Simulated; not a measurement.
## Electronic structure of CsSi in real space

```yaml
crystal:
  lattice:
    - [5.89491, 0.00000, 0.00000]
    - [0.00000, 5.89491, 0.00000]
    - [0.00000, 0.00000, 5.89491]
  atoms:
    - { symbol: Si, position: [0.00000, 0.00000, 0.00000] }
    - { symbol: Si, position: [0.50000, 0.50000, 0.00000] }
    - { symbol: Si, position: [0.50000, 0.00000, 0.50000] }
    - { symbol: Si, position: [0.00000, 0.50000, 0.50000] }
    - { symbol: Cs, position: [0.50000, 0.00000, 0.00000] }
    - { symbol: Cs, position: [0.00000, 0.50000, 0.00000] }
    - { symbol: Cs, position: [0.00000, 0.00000, 0.50000] }
    - { symbol: Cs, position: [0.50000, 0.50000, 0.50000] }
```

Space group Fm-3m; built by placing these elements on a known structure type; computed pressure about 20 GPa in this cell; computed without spin polarisation.

Method: DFT, PAW plane waves, PBE.

Core electrons are frozen (PAW), and the valence fields are smoothed inside the atomic spheres.

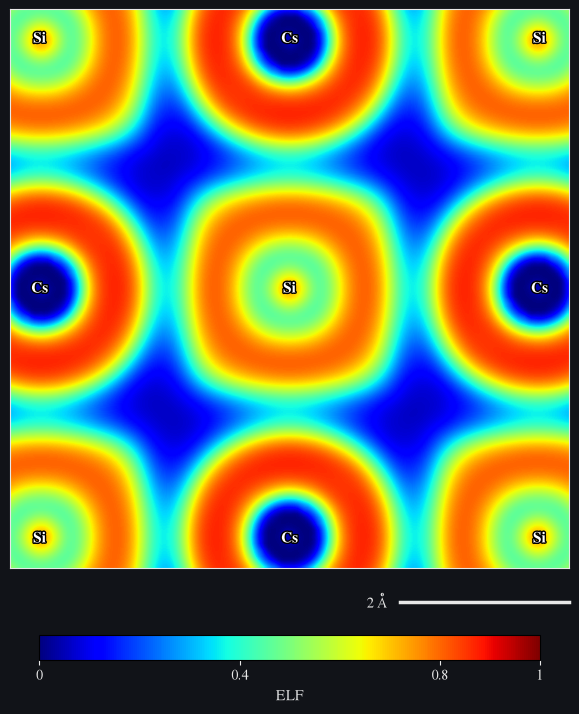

Figure 1. Electron localisation function on the (010) plane of the conventional cell.

Q: Interpret the plot.

A: The plane passes through Si and Cs nuclei.
Cs–Si (2.95 Å): the ELF peaks at about 0.80 in the valence shell of Si, 0.9 Å from its nucleus, and drops to about 0.35 between the two atoms.
The features right at Cs lie inside the PAW spheres, where the map follows smoothed inner orbitals and isn't to be read closely.

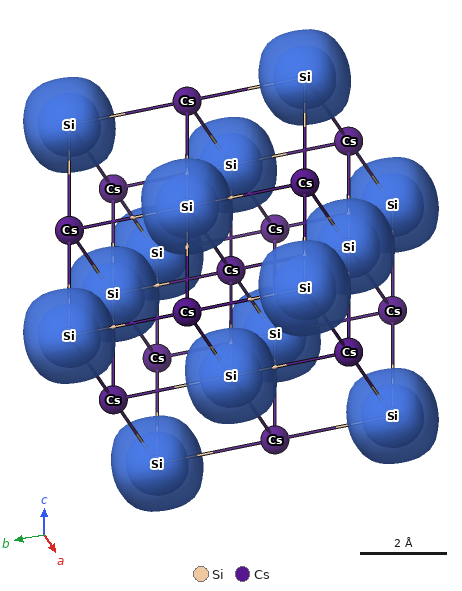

Figure 2. Isosurface of the electron localisation function at 0.75 (blue), seen at an oblique angle. Core shells are left out. Sticks mark near contacts.

Q: Identify the bonds, lone pairs and shells in this picture.

A: At this value the surface marks out four regions wrapped around Si (the valence shell of each), counted in one cell of 8 atoms. Regions shared between cells count once.

Q: Which way does charge flow, and how much by Bader's partition?

A: Electrons move from Cs towards Si. Bader charges: Si −0.36 and Cs +0.36 e.

Time and hardware: the run behind this (2 atoms in its input) took 9.3 s of wall time on one thread (processor not recorded). The program was a development build.
